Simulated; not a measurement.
## ZrSiTe: single-point calculation

ZrSiTe (P4/nmm, 6 atoms in the cell), computed with DFT PBE, spin-orbit coupling, plane waves, PAW.

It belongs to a series of runs on one base structure; here: spin-orbit coupling: topological invariants. Figures and captions count atoms from 1; the log counts them from 0 in places.

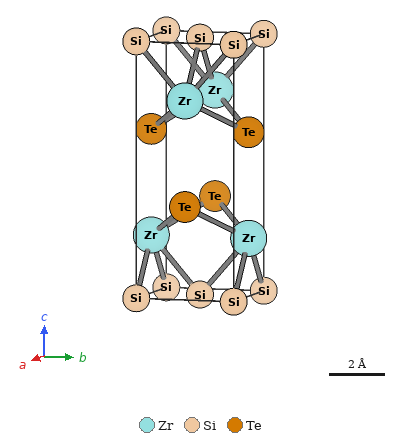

Fig. 1: The structure as given in the input (ball-and-stick view of the cell of the calculation, seen slightly off an axis).

## Input
```yaml
crystal:
  lattice:
    - [3.7142802254, 0.0, 0.0]
    - [0.0, 3.7142802254, 0.0]
    - [0.0, 0.0, 9.4217710419]
  atoms:
    - { symbol: Zr, position: [0.5, 0.0, 0.2251764362] }
    - { symbol: Zr, position: [0.0, 0.5, 0.7748235638] }
    - { symbol: Si, position: [0.0, 0.0, 0.0] }
    - { symbol: Si, position: [0.5, 0.5, 0.0] }
    - { symbol: Te, position: [0.5, 0.0, 0.6381478034] }
    - { symbol: Te, position: [0.0, 0.5, 0.3618521966] }
basis:
  ecutwfc: 420
  ecutrho_ratio: 4
kpoints:
  mp_grid: { grid: [6, 6, 2] }
hamiltonian:
  xc: pbe
scf:
  occupations: { method: gaussian, width: 0.05 }
output:
  forces: true
  stress: true
  eigenvalues: true
  populations: true
  topological_invariants: true
magnetization:
  noncollinear: true
  spin_orbit: true
```

Hardware: 8 threads of Arm Neoverse V2, 24 GiB of memory available, shared host.

Command:
```bash
dft run input.yaml --threads 8 --pin off --max-ram 15360MiB --backend cpu --events-out ev --progress --plain --runs-dir out
```

## The program's output
```
band count auto-derived: 96 (N_el = 64.0; filled up to band 64; 78 without output.topological_invariants, output.pair_interaction, output.eigenstates.de_dk, output.active_space.bands or, under a hybrid functional, output.transmission)
Engine: dft, aarch64-unknown-linux-gnu
Pseudopotentials: kind: paw_fr
Pseudopotential: Zr, paw_fr, valence charge 12, recommended cutoff 420 eV (normal), Zr.paw#standard-fr
Pseudopotential: Si, paw_fr, valence charge 4, recommended cutoff 420 eV (normal), Si.paw#standard-fr
Pseudopotential: Te, paw_fr, valence charge 16, recommended cutoff 420 eV (normal), Te.paw#standard-fr
Functional definition: PBE
  parameter kappa = 0.804
  parameter beta = 0.06672455060314922
  exchange = pbe_x(kappa = kappa, mu = beta*pi^2/3)
  correlation = pbe_c(beta = beta)
non-collinear run that drives no moment, with spin-orbit: no starting moment large enough to seed its density (crystal.atoms[].spin), no starting occupations that ask for one, no magnetisation constraint and no magnetic field, so the semilocal B_xc is pinned to zero
Crystal: 6 atoms, lattice volume = 129.982 Å³
Basis set: ecut = 420 eV, 2527 PW (Γ), exchange–correlation on 50×50×128 points (8 copies of the dense FFT grid, shifted against one another)
Bands: 96, of which v1, the nominal top of the filled ones, is band 64 counted from 1 (63 counted from 0)
Symmetry: 16 space group operations + 16 with time reversal
Magnetic group: BNS 129.412 (UNI 1072), of the structure as read, at distance tolerance 5.1e-5 Å
k-points: 20 of 72
Projection manifold: j_resolved (fully-relativistic pseudo-atomic orbitals)
Non-local potential: Zr, projectors of the file, l = 0: 3, l = 1: 4, l = 2: 4, l = 3: 4
Non-local potential: Si, projectors of the file, l = 0: 2, l = 1: 4, l = 2: 4
Non-local potential: Te, projectors of the file, l = 0: 2, l = 1: 4, l = 2: 4, l = 3: 4
PAW form: soft (Blöchl's): semilocal exchange-correlation on the pseudo side does not see the compensation charge
PAW one-centre angular grid: Zr, 590 points (default); XC on 64 Gauss nodes
PAW one-centre angular grid: Si, 110 points (default); XC on 64 Gauss nodes
PAW one-centre angular grid: Te, 590 points (default); XC on 64 Gauss nodes
Initial density: superposition of atomic densities (chi_scale 0.1, normalization cell, long waves kept (reshape's long-wave potential 0.45 eV rms))
Initial wavefunctions: pseudopotential atomic-orbital guess
Functional: x = pbe(κ = 0.804, μ = 0.2195149727645171), c = pbe(β = 0.06672455060314922)
SCF iter   1: F=—  HF=-23618.909728 eV  |F-HF|=—  |Δ(HF+E_count)|=         —  Δρ=7.42e-2  dr2=7.01e1  dr2_m=0.00e0 (ungated)  ethr=3.10e-3  |M|=0.00e0 ∫|m|=0.00e0 μB  |m|>n=0.0e0 m-floor=0.0e0 τ_xc=0.0e0  β_m=0.30  ⟨swp⟩=5.6  Hψ=4692  notcnv=0  defer=162
preconditioner: auto → Resta (q_TF=auto, 2.424 Å⁻¹)  ε∞=5.2  [insulator: Δε(μ)=0.184 eV  Ē_g=8.401 eV  σ=0.050 eV  W_gap=0.87  n_scr=30 (ndim 8)  ℏωp=17.2 eV  f_vac=0.000  D(μ)=1.31/eV (n_scr^D=4)  ε∞_Penn≈5.2]
spin=Noncollinear: Resta preconditioning applied to the charge; magnetization (m_x, m_y, m_z) channels mix plain (no charge-response kernel on spin).
SCF iter   2: F=—  HF=-23611.860382 eV  |F-HF|=—  |Δ(HF+E_count)|=    7.05e0  Δρ=2.59e-2  dr2=4.94e0  dr2_m=0.00e0 (ungated)  ethr=3.10e-3  |M|=0.00e0 ∫|m|=0.00e0 μB  |m|>n=0.0e0 m-floor=0.0e0 τ_xc=0.0e0  β_m=0.35  ⟨swp⟩=3.0  Hψ=1775  notcnv=0  defer=544
preconditioner: auto → Kerker (q_TF=auto, 2.424 Å⁻¹)  [metal: Δε(μ)=0.020 eV  Ē_g=8.724 eV  σ=0.050 eV  W_gap=0.22  n_scr=30 (ndim 8)  ℏωp=17.2 eV  f_vac=0.000  D(μ)=2.90/eV (n_scr^D=18)]
spin=Noncollinear: Kerker preconditioning applied to the charge; magnetization (m_x, m_y, m_z) channels mix plain (no charge-response kernel on spin).
SCF iter   3: F=—  HF=-23611.260482 eV  |F-HF|=—  |Δ(HF+E_count)|=   6.00e-1  Δρ=1.54e-2  dr2=5.19e-1  dr2_m=0.00e0 (ungated)  ethr=3.10e-3  |M|=0.00e0 ∫|m|=0.00e0 μB  |m|>n=0.0e0 m-floor=0.0e0 τ_xc=0.0e0  β_m=0.67  ⟨swp⟩=2.3  Hψ=1144  notcnv=0  defer=544
SCF iter   4: F=—  HF=-23611.229806 eV  |F-HF|=—  |Δ(HF+E_count)|=   3.07e-2  Δρ=6.17e-3  dr2=4.05e-1  dr2_m=0.00e0 (ungated)  ethr=8.11e-4  |M|=0.00e0 ∫|m|=0.00e0 μB  |m|>n=0.0e0 m-floor=0.0e0 τ_xc=0.0e0  β_m=0.78  ⟨swp⟩=3.3  Hψ=1072  notcnv=0  defer=528
SCF iter   5: F=—  HF=-23611.183435 eV  |F-HF|=—  |Δ(HF+E_count)|=   4.64e-2  Δρ=2.62e-3  dr2=5.61e-2  dr2_m=0.00e0 (ungated)  ethr=6.33e-4  |M|=0.00e0 ∫|m|=0.00e0 μB  |m|>n=0.0e0 m-floor=0.0e0 τ_xc=0.0e0  β_m=0.80  ⟨swp⟩=2.0  Hψ=1120  notcnv=0  defer=528
SCF iter   6: F=—  HF=-23611.176380 eV  |F-HF|=—  |Δ(HF+E_count)|=   7.06e-3  Δρ=6.82e-4  dr2=2.81e-3  dr2_m=0.00e0 (ungated)  ethr=8.77e-5  |M|=0.00e0 ∫|m|=0.00e0 μB  |m|>n=0.0e0 m-floor=0.0e0 τ_xc=0.0e0  β_m=0.90  ⟨swp⟩=2.0  Hψ=926  notcnv=0  defer=528
SCF iter   7: F=—  HF=-23611.176031 eV  |F-HF|=—  |Δ(HF+E_count)|=   3.50e-4  Δρ=1.30e-4  dr2=7.64e-5  dr2_m=0.00e0 (ungated)  ethr=4.38e-6  |M|=0.00e0 ∫|m|=0.00e0 μB  |m|>n=0.0e0 m-floor=0.0e0 τ_xc=0.0e0  β_m=0.92  ⟨swp⟩=1.9  Hψ=891  notcnv=0  defer=528
SCF iter   8: F=—  HF=-23611.175928 eV  |F-HF|=—  |Δ(HF+E_count)|=   1.02e-4  Δρ=4.61e-5  dr2=8.06e-6  dr2_m=0.00e0 (ungated)  ethr=1.19e-7  |M|=0.00e0 ∫|m|=0.00e0 μB  |m|>n=0.0e0 m-floor=0.0e0 τ_xc=0.0e0  β_m=0.90  ⟨swp⟩=2.2  Hψ=1123  notcnv=0  defer=528
SCF iter   9: F=—  HF=-23611.175927 eV  |F-HF|=—  |Δ(HF+E_count)|=   1.29e-6  Δρ=1.49e-5  dr2=1.30e-6  dr2_m=0.00e0 (ungated)  ethr=1.26e-8  |M|=0.00e0 ∫|m|=0.00e0 μB  |m|>n=0.0e0 m-floor=0.0e0 τ_xc=0.0e0  β_m=0.95  ⟨swp⟩=2.6  Hψ=1184  notcnv=0  defer=528
SCF iter  10: F=-23611.175927 eV  HF=-23611.175927 eV  |F-HF|=7.42e-10  |Δ(HF+E_count)|=   1.71e-7  Δρ=2.84e-6  dr2=1.41e-8  dr2_m=0.00e0 (ungated)  ethr=1.56e-10  |M|=0.00e0 ∫|m|=0.00e0 μB  |m|>n=0.0e0 m-floor=0.0e0 τ_xc=0.0e0  ⟨swp⟩=12.7  Hψ=6479  notcnv=0
Converged-ψ floor refinement (derivative, response, wavefunction or occupation consumer): ⟨swp⟩=6.3  Hψ=7620  notcnv=0
SCF 1 converged in 10 iterations: F = -23611.175927 eV  dr2 = 1.41e-8
  greatest PAW one-centre occupation: 0.997 electrons in one spin orbital (limit 2), on the Te atom at site 5 (counted from 0), in its partial waves of l = 2
```

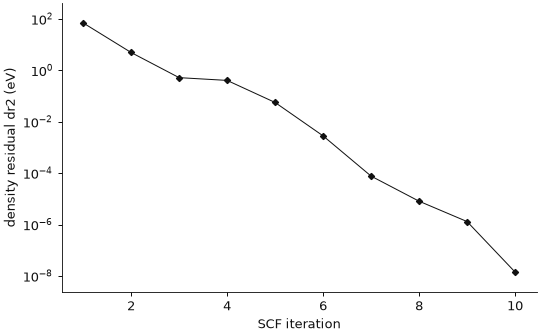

Fig. 2: Convergence of the self-consistent field: density residual dr2 against the SCF iteration. The residual falls at every step.

```
NSCF: frozen V_eff on 6 k-points
SCF converged after 10 iterations
Magnetization: |M| = 0.0000 μB,  M = (+0.0000, +0.0000, +0.0000) μB
Absolute magnetization: 0.0000 μB (∫|m|)
  site 0: m = (+0.0000, +0.0000, +0.0000) μB, |m| = 0.0000 μB  (R = 1.16 Å)
  site 1: m = (+0.0000, +0.0000, +0.0000) μB, |m| = 0.0000 μB  (R = 1.16 Å)
  site 2: m = (+0.0000, +0.0000, +0.0000) μB, |m| = 0.0000 μB  (R = 1.08 Å)
  site 3: m = (+0.0000, +0.0000, +0.0000) μB, |m| = 0.0000 μB  (R = 1.08 Å)
  site 4: m = (+0.0000, +0.0000, +0.0000) μB, |m| = 0.0000 μB  (R = 1.21 Å)
  site 5: m = (+0.0000, +0.0000, +0.0000) μB, |m| = 0.0000 μB  (R = 1.21 Å)
Free energy (F): -23611.175927 eV
Harris-Foulkes:  -23611.175927 eV  (|F-HF|=7.42e-10)
Internal energy: -23611.171408 eV  (E = F + TS)
E sigma→0 (E₀):  -23611.173668 eV
Entropy (-TS):   -0.004519 eV (-0.753 meV/atom)
Fermi energy:    12.286341 eV
--- Per-component energies (eV) ---
  E_band       = -604.765704
  E_kinetic    = 1112.872715
  E_local      = -4098.209715  (includes V_loc(G=0)·N_el)
  E_nonlocal   = -408.796857
  E_hartree    = 2203.022271
  E_xc         = -686.449059
  E_vxc        = -689.390732  (∫ρ·V_xc dr)
  E_paw        = -16266.477519  (= ΣΔE_a)
  E_vpaw       = -927.285762  (= ΣTr[D̂ρ^β])
  E_aug_tail   = -0.000321  (compensation charges beyond the density's cutoff)
  E_ewald      = -5467.132923
  E_smearing   = -0.004519  (= −TS)
  E_closure    = -0.000000  (closes the sum)
  Σ components = -23611.175927   (vs F -23611.175927, Δ=0.00e0)
--- Forces (eV/Å), atoms counted from 1 ---
  atom   1  Zr     0.00000000     0.00000000    -0.10683248
  atom   2  Zr     0.00000000     0.00000000     0.10683248
  atom   3  Si     0.00000000     0.00000000    -0.00000000
  atom   4  Si     0.00000000     0.00000000     0.00000000
  atom   5  Te     0.00000000     0.00000000     0.01118733
  atom   6  Te     0.00000000     0.00000000    -0.01118733
  max |Σ_I F_I| component: 0.00e0 eV/Å
--- Stress (GPa, compression-positive) ---
        0.864183       0.000000       0.000000
        0.000000       0.864183       0.000000
        0.000000       0.000000       1.169714
  P = ⅓ Tr σ = 0.9660 GPa (9.660 kbar)
--- Band table (eV; the first three rows and the last of 20) ---
  k-point 0: bands = ["-36.8001", "-36.8001", "-36.7998", "-36.7998", "-25.3990", "-25.3990", "-25.3975", "-25.3975", "-25.3919", "-25.3919", "-25.3892", "-25.3892", "-23.9392", "-23.9392", "-23.9380", "-23.9380", "-23.9323", "-23.9323", "-23.9278", "-23.9278", "-23.9272", "-23.9272", "-23.9267", "-23.9267", "-16.0481", "-16.0481", "-16.0425", "-16.0425", "-14.3383", "-14.3383", "-14.3250", "-14.3250", "-14.2512", "-14.2512", "-14.2496", "-14.2496", "-0.4884", "-0.4884", "0.6516", "0.6516", "1.5810", "1.5810", "7.4439", "7.4439", "8.0272", "8.0272", "9.1802", "9.1802", "9.6318", "9.6318", "9.7186", "9.7186", "10.4277", "10.4277", "10.4728", "10.4728", "10.8373", "10.8373", "10.9124", "10.9124", "11.3309", "11.3309", "11.4175", "11.4175", "13.2250", "13.2250", "13.2818", "13.2818", "13.9953", "13.9953", "14.1136", "14.1136", "14.2200", "14.2200", "14.4556", "14.4556", "14.7063", "14.7063", "16.0536", "16.0536", "16.5487", "16.5487", "16.7144", "16.7144", "16.8034", "16.8034", "17.1857", "17.1857", "18.1893", "18.1893", "18.3366", "18.3366", "19.9124", "19.9124", "19.9773", "19.9773"]
  k-point 1: bands = ["-36.8001", "-36.8001", "-36.7998", "-36.7998", "-25.3990", "-25.3990", "-25.3975", "-25.3975", "-25.3919", "-25.3919", "-25.3892", "-25.3892", "-23.9392", "-23.9392", "-23.9380", "-23.9380", "-23.9323", "-23.9323", "-23.9278", "-23.9278", "-23.9272", "-23.9272", "-23.9267", "-23.9267", "-16.0474", "-16.0474", "-16.0433", "-16.0433", "-14.3365", "-14.3365", "-14.3268", "-14.3268", "-14.2510", "-14.2510", "-14.2498", "-14.2498", "-0.3918", "-0.3918", "0.3717", "0.3717", "1.8337", "1.8337", "6.6453", "6.6453", "9.1907", "9.1907", "9.7535", "9.7535", "9.7945", "9.7945", "9.8803", "9.8803", "9.9315", "9.9315", "10.2262", "10.2262", "10.3917", "10.3917", "10.5723", "10.5723", "11.2701", "11.2701", "11.7998", "11.7998", "13.3501", "13.3501", "13.4223", "13.4223", "13.5446", "13.5446", "14.0011", "14.0011", "14.0422", "14.0422", "14.1013", "14.1013", "14.2284", "14.2284", "16.5114", "16.5114", "16.6592", "16.6592", "16.9056", "16.9056", "17.1443", "17.1443", "17.7126", "17.7126", "18.3805", "18.3805", "19.4051", "19.4051", "19.4665", "19.4665", "19.5549", "19.5549"]
  k-point 2: bands = ["-36.7981", "-36.7981", "-36.7979", "-36.7979", "-25.3986", "-25.3986", "-25.3972", "-25.3972", "-25.3915", "-25.3915", "-25.3891", "-25.3891", "-23.9393", "-23.9393", "-23.9379", "-23.9379", "-23.9314", "-23.9314", "-23.9276", "-23.9276", "-23.9268", "-23.9268", "-23.9261", "-23.9261", "-16.0563", "-16.0563", "-16.0504", "-16.0504", "-14.3439", "-14.3439", "-14.3312", "-14.3312", "-14.2677", "-14.2677", "-14.2652", "-14.2652", "-0.2414", "-0.2414", "0.8205", "0.8205", "1.8154", "1.8154", "7.5551", "7.5551", "7.6682", "7.6682", "7.8463", "7.8463", "9.5886", "9.5886", "9.6511", "9.6511", "9.9522", "9.9522", "10.5482", "10.5482", "10.7473", "10.7473", "10.8889", "10.8889", "11.1954", "11.1954", "11.6630", "11.6630", "13.2936", "13.2936", "13.5631", "13.5631", "13.6558", "13.6558", "14.1653", "14.1653", "14.2798", "14.2798", "14.7410", "14.7410", "15.0473", "15.0473", "15.5857", "15.5857", "16.4643", "16.4643", "17.2169", "17.2169", "17.3447", "17.3447", "17.7909", "17.7909", "18.0763", "18.0763", "18.1679", "18.1679", "19.0680", "19.0680", "19.6391", "19.6391"]
  k-point 19: bands = ["-36.7846", "-36.7846", "-36.7846", "-36.7846", "-25.3946", "-25.3946", "-25.3946", "-25.3946", "-25.3899", "-25.3899", "-25.3899", "-25.3899", "-23.9391", "-23.9391", "-23.9391", "-23.9391", "-23.9270", "-23.9270", "-23.9270", "-23.9270", "-23.9220", "-23.9220", "-23.9220", "-23.9220", "-16.1019", "-16.1019", "-16.1019", "-16.1019", "-14.3849", "-14.3849", "-14.3849", "-14.3849", "-14.3449", "-14.3449", "-14.3449", "-14.3449", "1.4971", "1.4971", "1.4971", "1.4971", "5.3575", "5.3575", "5.3575", "5.3575", "6.9894", "6.9894", "6.9894", "6.9894", "7.2637", "7.2637", "7.2637", "7.2637", "8.5012", "8.5012", "8.5012", "8.5012", "9.7308", "9.7308", "9.7308", "9.7308", "10.5885", "10.5885", "10.5885", "10.5885", "13.1915", "13.1915", "13.1915", "13.1915", "15.3805", "15.3805", "15.3805", "15.3805", "16.0119", "16.0119", "16.0119", "16.0119", "16.1913", "16.1913", "16.1913", "16.1913", "16.2340", "16.2340", "16.2340", "16.2340", "17.3315", "17.3315", "17.3315", "17.3315", "18.1290", "18.1290", "18.1290", "18.1290", "19.6198", "19.6198", "19.6198", "19.6198"]
--- Löwdin populations: 6 sites ---
  site symbol       q [e]
     0     Zr     11.6994
     1     Zr     11.6994
     2     Si      4.1093
     3     Si      4.1093
     4     Te     16.0434
     5     Te     16.0434
  spilling = 0.004623 (of n_electrons = 64.000000)
--- Topological invariants of the lowest 64 bands, as many as the electrons (of this functional, at the state reached) ---
  Z2 = 0;(001)
  bands 64 and 65 are separated throughout the zone, as estimated from the states at the SCF's k-points
  smallest direct gap kept (no minimum is searched for): 0.0575 eV, known to 7.4e-4 eV, at k = (0.1549, 0.2474, 0.0078) in reciprocal vectors
  plane       ν
  k1 = 0      0
  k1 = 1/2    0
  k2 = 0      0
  k2 = 1/2    0
  k3 = 0      1
  k3 = 1/2    1
```

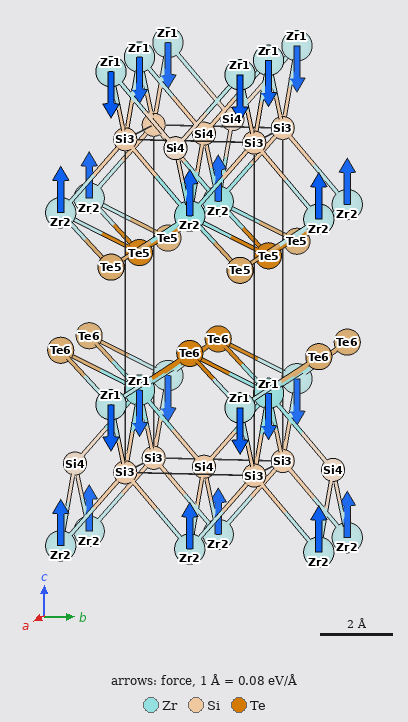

Fig. 3: Forces on the atoms as blue arrows (ball-and-stick view of the cell of the calculation, seen at an oblique angle; neighbours outside the cell are drawn fainter; atoms are numbered from 1 in the order of the input). The largest act on Zr1, Zr2 (0.11 eV/Å). The geometry is not a stationary point of this energy.

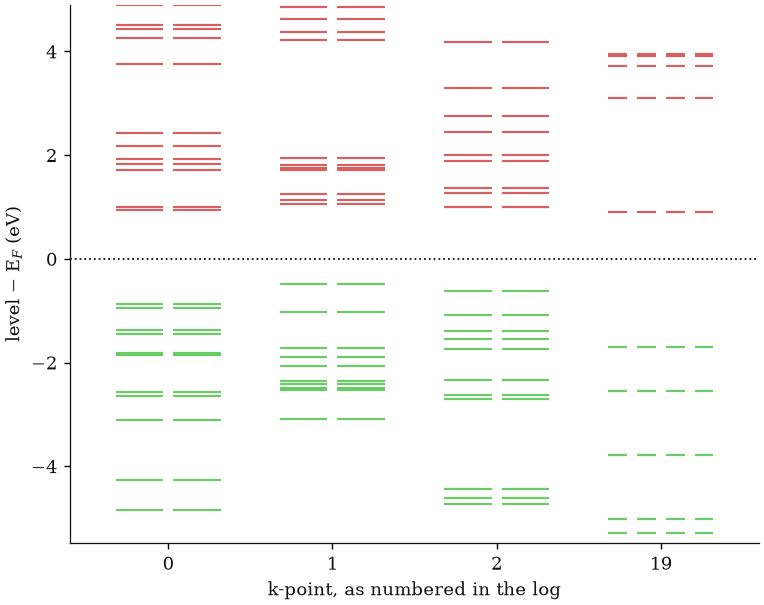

Fig. 4: Kohn–Sham levels near the Fermi level (dotted) at the few k-points that the log prints; levels within 0.02 eV of each other stand side by side. The system is metallic on the full mesh.

## Summary

| quantity | value |
| --- | --- |
| outcome | converged |
| space group (tolerance 0.01 Å) | P4/nmm (129) |
| electrons treated | 64 |
| free energy | −23611.1759 eV |
| Fermi energy | 12.286 eV |
| gap on the k-point mesh | none (metallic) |
| net moment of the cell | 0.00 μB |
| integrated absolute moment | 0.00 μB |
| pressure | 0.97 GPa |
| largest force (length of the vector) | 0.107 eV/Å |
| wall time | 2.7 min (CPU time 13 min) |
| peak memory | 5.4 GiB |
